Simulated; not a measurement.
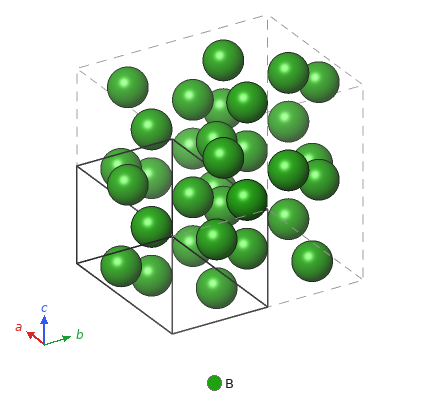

The structure, seen along [11-1]; the drawing may span several cells.

Given this structure, coordinates from a relaxation with DFT PBE, scalar-relativistic, plane waves, PAW; the starting structure was generated, so it need not be a known form of this composition, written in its standard cell:

```cif
data_structure
_symmetry_space_group_name_H-M 'C2/c'
_symmetry_Int_Tables_number 15
_cell_length_a 5.2778
_cell_length_b 3.2251
_cell_length_c 3.1682
_cell_angle_alpha 90.000
_cell_angle_beta 90.589
_cell_angle_gamma 90.000
_cell_volume 53.92
loop_
_atom_site_label
_atom_site_type_symbol
_atom_site_symmetry_multiplicity
_atom_site_Wyckoff_symbol
_atom_site_fract_x
_atom_site_fract_y
_atom_site_fract_z
_atom_site_occupancy
B1 B 8 f 0.34077 0.12434 0.31758 1
```

Question: What does the kinematic electron diffraction pattern along [11-1] look like at 200 kV (B = 0.5 Å²)?

Answer: The spots form an oblique net whose two shortest vectors correspond to d = 2.75 Å and 1.37 Å, 77.1° apart. They are -1 1 0 and 1 1 2. The pattern has symmetry 2. The lattice centring (C) removes all reflections that break h + k = 2n; reflections such as 2 -2 0, 0 2 2, 4 -2 2 are allowed by the space group alone, but for these atoms absent or too weak to see.

Strongest reflections with d > 0.80 Å, one of each family (|F|² from tabulated Gaussian fits of the electron scattering factors, times a small damping for the curvature of the Ewald sphere):

```csv
hkl,d (Å),I (strongest = 100)
1 -1 0,2.752,100
1 1 2,1.370,44
2 0 2,1.352,14
3 -3 0,0.917,9
3 -1 2,1.101,6
1 -3 -2,0.878,1
```

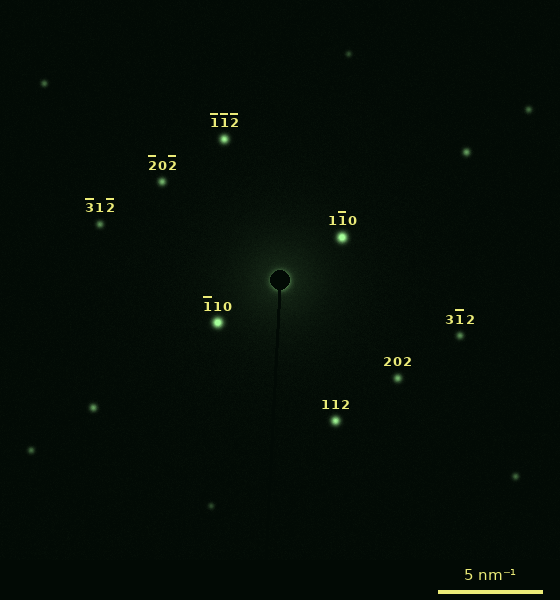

Calculated pattern, seen from the source side with [11-1] pointing towards the source.

The PBE cell relaxation behind this (4 atoms in its input) took 1.8 min (wall time) on one thread (processor not recorded). The program was a development build.
